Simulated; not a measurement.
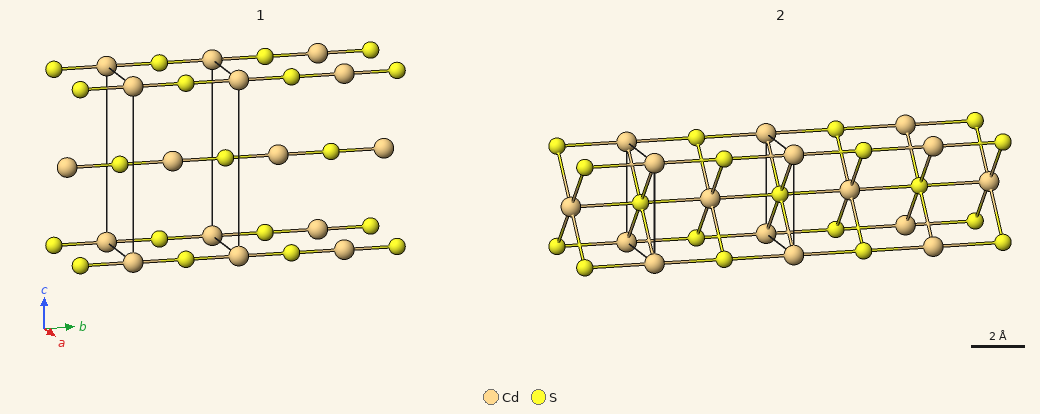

Two geometries of a crystal of CdS (a generated structure, set up in Immm) (coarse preliminary run), drawn at one scale. One is the start of a relaxation, the other its converged end. Style: ball-and-stick. Shown: the conventional cell (2 times the calculation's cell), repeated 1 × 2 × 1 with one cell outlined, slightly off an axis. Lengths and directions refer to the drawn axes.

Computed with DFT PBE, scalar-relativistic, plane waves, PAW. (plane-wave cutoff 420 eV; k-point mesh 6 × 6 × 6; occupations gaussian; smearing width 0.1 eV; no spin polarisation; cell and atoms relaxed; force threshold 0.04 eV/Å; at most 70 steps)

Which of the two is the end point?

Answer. Structure 2 is the relaxed one. The energy falls by 2.255 eV per cell of the calculation in 14 accepted moves (16 points after the start). All forces vanish by symmetry, so only the cell relaxes. The pressure goes from 20.56 to 0.05 GPa. The SCF was repeated twice at an unchanged geometry on a basis and grid sized afresh for the cell, which shifted the energy by 51.0 meV per cell of the calculation at most. The atoms keep their places relative to the cell (all moves are under 0.005 Å). Cell: a 3.699 → 3.890 Å (+5.1 %), b 4.153 → 5.483 Å (+32.0 %), c 6.828 → 3.889 Å (−43.0 %). Volume −20.9 %. Some distances before and after: Cd–S 3.883 → 2.750 Å, Cd–S 2.076 → 2.741 Å. New near contacts form: Cd–S (3.88 → 2.75 Å). Within 0.06 Å the space group is Immm at the start and Fm-3m at the end; at a tighter tolerance it can be lower.

Time and hardware: a run of the PBE cell relaxation behind this (2 atoms in its input) needed 2.3 min on one thread of Intel Xeon at 2.5 GHz (Skylake/Cascade Lake), with a peak memory of 0.37 GiB. The command was `dft run input.yaml --threads 1 --pin off --max-ram 2560MiB --backend cpu --events-out ev --progress --plain --runs-dir out`. The host was shared, so the time is rough. The program was a development build.
